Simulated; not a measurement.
**Molecular dynamics of GdRh (part 1 of 7)**

The run: molecular dynamics of GdRh (disordered cell, 18 atoms in the cell). Method and program: DFT PBE, scalar-relativistic, plane waves, PAW, spin-polarised.

It belongs to a series of runs on one base structure; here: quench, thermostat set-point from 2040 to 300 K. Figures and captions count atoms from 1; the log counts them from 0 in places.

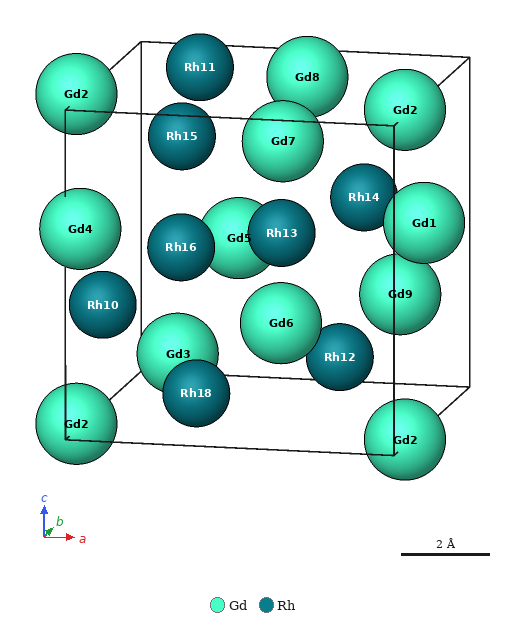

*The input geometry (spheres-only view of the cell of the calculation, seen slightly off an axis; atoms are numbered from 1 in the order of the input). An atom can appear more than once, as a periodic image.*

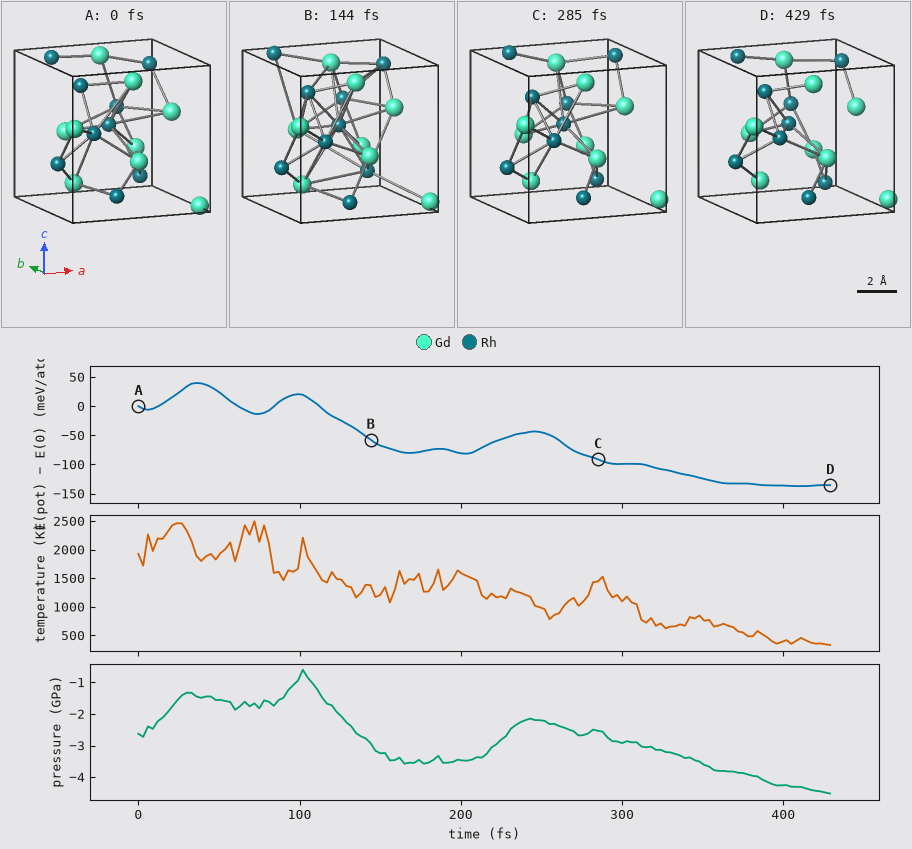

*Frames of the molecular dynamics (ball-and-stick, simulation cell, seen slightly off an axis) above the curves, on which the letters mark them.*

The trajectory kept here has 144 frames over 429 fs. The temperature starts at 1927 K, ranges from 331 to 2497 K and averages 827 K over the second half. The potential energy ends 135.5 meV/atom below its first value. With the common drift removed, the root-mean-square displacement is 0.37 Å, and Rh14 has moved furthest (0.61 Å).

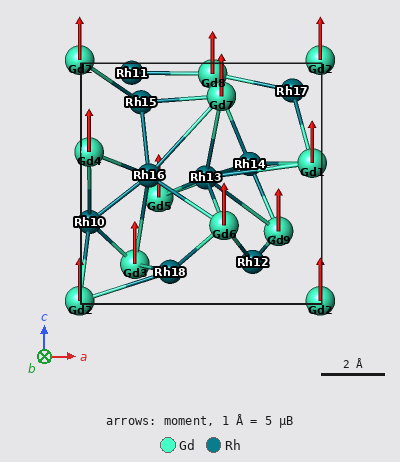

*Magnetic moments of the sites as red arrows (ball-and-stick view of the cell of the calculation, along the b axis; atoms are numbered from 1 in the order of the input); small moments hardly show. The run is collinear, so the axis drawn is arbitrary.*

Site moments: Gd2, Gd4 (6.98 μB); Gd5 (6.96 μB); Gd3, Gd9 (6.94 μB); Gd6, Gd8 (6.89 μB); Gd7 (6.88 μB); Gd1 (6.87 μB); Rh11 (0.08 μB). They are counted near the atoms and needn't add up to the moment of the cell.

These pictures come from the run below.

### Input
```yaml
crystal:
  lattice:
    - [7.69928822, 0.0, 0.0]
    - [0.0, 7.69928822, 0.0]
    - [0.0, 0.0, 7.69928822]
  atoms:
    - { symbol: Gd, position: [0.9603216899, 0.5700465842, 0.5854942101], spin: 7.67 }
    - { symbol: Gd, position: [0.9945249109, 0.1688203844, 0.013247095], spin: 7.67 }
    - { symbol: Gd, position: [0.2239666865, 0.5111585104, 0.1655127625], spin: 7.67 }
    - { symbol: Gd, position: [0.0339321355, 0.0488887202, 0.6312084081], spin: 7.67 }
    - { symbol: Gd, position: [0.323098578, 0.887232448, 0.4429260229], spin: 7.67 }
    - { symbol: Gd, position: [0.5943157695, 0.2674992593, 0.3265807437], spin: 7.67 }
    - { symbol: Gd, position: [0.583562116, 0.338948091, 0.8629674307], spin: 7.67 }
    - { symbol: Gd, position: [0.5468566933, 0.822448011, 0.9558469879], spin: 7.67 }
    - { symbol: Gd, position: [0.8208017453, 0.860679662, 0.302062973], spin: 7.67 }
    - { symbol: Rh, position: [0.0355637524, 0.3386104418, 0.3409983458], spin: 0.18 }
    - { symbol: Rh, position: [0.210828886, 0.8622125212, 0.960858333], spin: 0.18 }
    - { symbol: Rh, position: [0.7133600264, 0.5288311067, 0.1750674002], spin: 0.18 }
    - { symbol: Rh, position: [0.5183528344, 0.6061693571, 0.5261219316], spin: 0.18 }
    - { symbol: Rh, position: [0.7016340763, 0.9013584427, 0.5815374751], spin: 0.18 }
    - { symbol: Rh, position: [0.2500078908, 0.453853888, 0.8380490717], spin: 0.18 }
    - { symbol: Rh, position: [0.2821217052, 0.3047309636, 0.5339138484], spin: 0.18 }
    - { symbol: Rh, position: [0.8785679066, 0.7563082485, 0.8867966974], spin: 0.18 }
    - { symbol: Rh, position: [0.3707611431, 0.1192713296, 0.1338218729], spin: 0.18 }
basis:
  ecutwfc: 420
kpoints:
  mp_grid: { grid: [1, 1, 1] }
hamiltonian:
  xc: pbe
scf:
  occupations: { method: gaussian, width: 0.1 }
  lower_state_search: "off"
  convergence: { dr2_threshold: 1.0e-06 }
output:
  forces: true
  stress: true
  eigenvalues: true
  populations: true
magnetization:
  spin_polarized: true
md:
  timestep: 3.0
  n_steps: 143
  ensemble: nvt_langevin
  friction: 0.04
  temperature: 2040
  initial_velocities: maxwell_boltzmann
  seed: 73076
  temperature_schedule: [{ n_steps: 143, end_temperature: 300 }]
```

Launch command:
```bash
dft run input.yaml --threads 8 --pin off --max-ram 14336MiB --backend cpu --events-out ev --progress --plain --runs-dir out
```

### What the program printed
```
Warning: md: disabling space-group detection — thermal motion breaks the input geometry's symmetry, so no spatial operation reduces the k-mesh or symmetrises the density; time reversal is kept, so that k and −k are solved as one point where they differ and the mesh holds both, and exact exchange and, on two spinor components, a DFT+U term hold to it where the run has them: on two components no moment then forms, and a state that bears one, which a typed moment (crystal.atoms[].spin; refused beside efield: under a hybrid functional) reaches, can lie lower, under hf by electronvolts; crystal.symmetry.detect: false (a key that needs symmetry detection or time reversal refuses this as the deck is read) with time_reversal: false beside it drops time reversal too
Warning: scf.convergence.dr2_threshold = 1e-6 eV is looser than this run's default, which is 1e-7 eV or tighter. The error in the forces grows as the threshold's square root, so leave the key out unless less accurate forces are enough
Warning: output.stress: scf.convergence.dr2_threshold = 1e-6 eV is looser than the 1.8e-9 eV advised for a printed stress (1e-10 eV for each atom of the cell: 18). What an SCF threshold leaves in a stress goes as its square root, and in the free energy as the threshold itself, and one threshold admits the most on a small cell: of the crystals measured, under no hybrid functional and no lock of the moments, on runs that ended without the residual-converged pass, on stresses that held no estimate of that error, the worst erred by over 100 MPa in a component at 1e-7 eV an atom and by under 5 at 1e-10. Set scf.convergence.dr2_threshold to 1.8e-9 eV or tighter. The threshold is an SCF's pass mark: one that does not reach it within its budget of iterations ends unconverged, or closes short of it on a stop that the run arms, and scf.convergence.dr2_threshold's page says what that costs each kind of run
Gd: projections on atomic orbitals take those of the free atom [Kr 4d10] 4f7 5s2 5p6 5d1 6s2, of charge +0.00 (hamiltonian.pseudopotentials.projection_atoms); the dataset's partial waves leave at most 2.5e-4 of an orbital's norm unspanned inside its sphere
Engine: dft, x86_64-unknown-linux-gnu
Pseudopotentials: kind: paw
Pseudopotential: Gd, paw, valence charge 18, recommended cutoff 420 eV (normal), Gd.paw
Pseudopotential: Rh, paw, valence charge 17, recommended cutoff 420 eV (normal), Rh.paw
Functional definition: PBE
  parameter kappa = 0.804
  parameter beta = 0.06672455060314922
  exchange = pbe_x(kappa = kappa, mu = beta*pi^2/3)
  correlation = pbe_c(beta = beta)
Crystal: 18 atoms, lattice volume = 456.406 Å³
Basis set: ecut = 420 eV, 8925 PW (Γ), exchange–correlation on 108×108×108 points (8 copies of the dense FFT grid, shifted against one another)
Bands: 232, of which v1, the nominal top of the filled ones, is band 158 counted from 1 (157 counted from 0)
Symmetry: 1 space group operations
k-points: 1
Non-local potential: Gd, projectors of the file, l = 0: 3, l = 1: 2, l = 2: 2, l = 3: 3
Non-local potential: Rh, projectors of the file, l = 0: 3, l = 1: 2, l = 2: 2, l = 3: 1
PAW form: soft (Blöchl's): semilocal exchange-correlation on the pseudo side does not see the compensation charge
PAW one-centre angular grid: Gd, 590 points (default); XC on 64 Gauss nodes
PAW one-centre angular grid: Rh, 590 points (default); XC on 64 Gauss nodes
Initial density: superposition of atomic densities (chi_scale 0.1, normalization cell, long waves kept (reshape's long-wave potential 0.09 eV rms))
Starting moments: Σ|m| = 70.65 μB on 18 of 18 sites
Initial wavefunctions: pseudopotential atomic-orbital guess
Functional: x = pbe(κ = 0.804, μ = 0.2195149727645171), c = pbe(β = 0.06672455060314922)
```

Timing: the PBE dynamics run behind this (18 atoms in its input) took 8.2 min of wall time on 8 threads of Intel Xeon Platinum 8259CL (Skylake/Cascade Lake), with a peak memory of 1.1 GiB. The host was shared, and the program was a development build.
